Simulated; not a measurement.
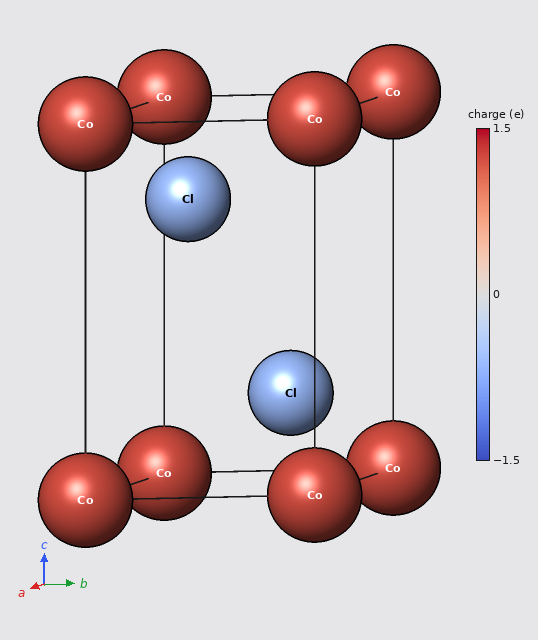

Structure drawing (spheres-only), viewed slightly off an axis. One simulation cell is framed, with atoms on its boundary repeated. The atoms of this CoCl₂ cell are coloured by their Bader charge.

Setup: unnamed code, DFT, PAW plane waves, r2SCAN, spin-orbit; a basis cut at 500 eV, k-points on a 6×6×3 grid, Fermi-Dirac smearing of 0.1 eV, spinor wavefunctions. The state is ferromagnetic.

Q: Summarise the charge transfer.

A: Most positive: Co; most negative: Cl. Charges: about Co +1.2 e; Cl -0.6 e.

The structure comes from a generated cell, made by putting these elements into a known structure type (the compound may or may not exist in this form). The atoms were relaxed in a fixed cell with the program, DFT, PAW plane waves, r2SCAN, spin-orbit.

Timing: the run behind this (3 atoms in its input) needed 3.5 min (wall time) on 2 threads (processor not recorded). The program was a development build.
